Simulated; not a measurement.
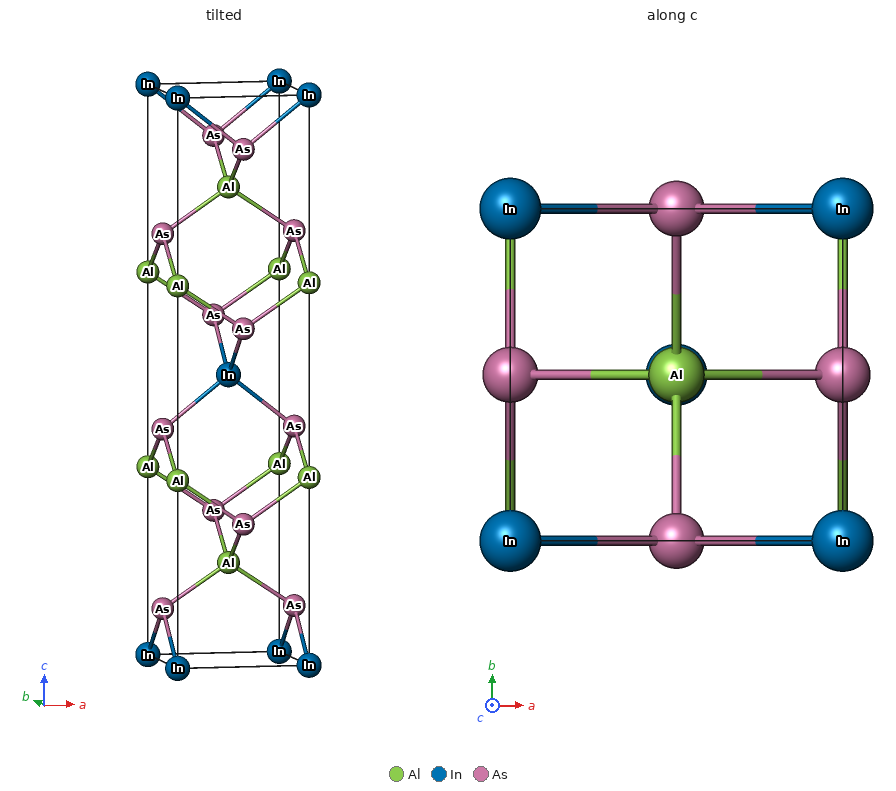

The crystal in a ball-and-stick representation, seen slightly off an axis and along the c axis. One conventional unit cell is outlined, and atoms on its boundary appear in each equivalent place. Cell: a = 4.15 Å, b = 4.15 Å, c = 17.66 Å, α = 90.00°, β = 90.00°, γ = 90.00°.

The initial geometry was a structure type filled with these elements by a generator (whether the compound takes this form wasn't checked). Earlier steps of the study may have refined or changed the cell and positions. A calculation with the program used it as input.

What structure is drawn here?

Chemical formula Al2InAs3. Space group: I-4m2 (No. 119). Lattice: body-centred tetragonal. Cell content 4 Al, 2 In, 6 As; Z = 2. About every Al there are four As in a tetrahedral arrangement at about 2.5 Å. Each In atom has four As in a distorted tetrahedral arrangement at about 2.6 Å around it. As takes two kinds of site: 4f with two Al and two In in a distorted tetrahedral arrangement (about 2.5 Å to Al, 2.6 Å to In); 2d with four Al in a tetrahedral arrangement at about 2.5 Å. The bonds build a three-dimensional framework.

Method used: unnamed code, DFT PBE, scalar-relativistic, plane waves, PAW. It ran with a kinetic-energy cutoff of 420 eV, k-points about 0.21 Å⁻¹ apart, Gaussian smearing of 0.02 eV, no spin polarisation.

Metal or not?

A semiconductor at this level, with a gap of 0.84 eV, direct.

List the Bader charges.

Al +1.92 e; In +0.75 e; As -1.91 to -1.34 e.

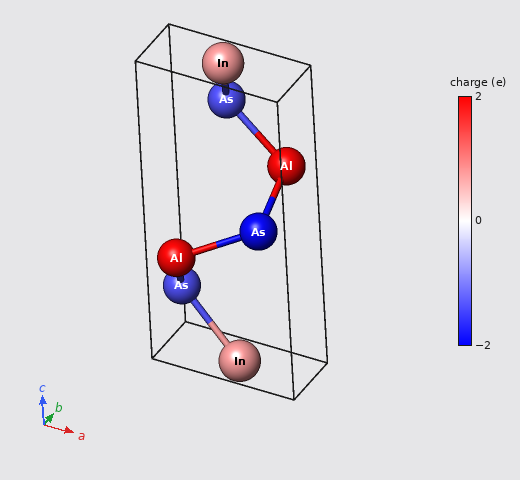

The atoms coloured by those charges. The run's cell of 6 atoms is drawn in a reduced setting, so axes and origin can differ from the first picture.

Are forces and stress small enough to call this relaxed?

Yes. All forces vanish to within 0.01 eV/Å. The pressure is 0.0 GPa, close to zero.

Run time: the PBE single point behind this (6 atoms in its input) needed 2.6 min (wall time) on one thread of AMD EPYC 9R45 (Zen 5), with a peak memory of 1.3 GiB. Launch command: `dft run input.yaml --threads 1 --pin off --max-ram 2560MiB --backend cpu --events-out ev --progress --plain --runs-dir out`. The host was shared, and the program was a development build.
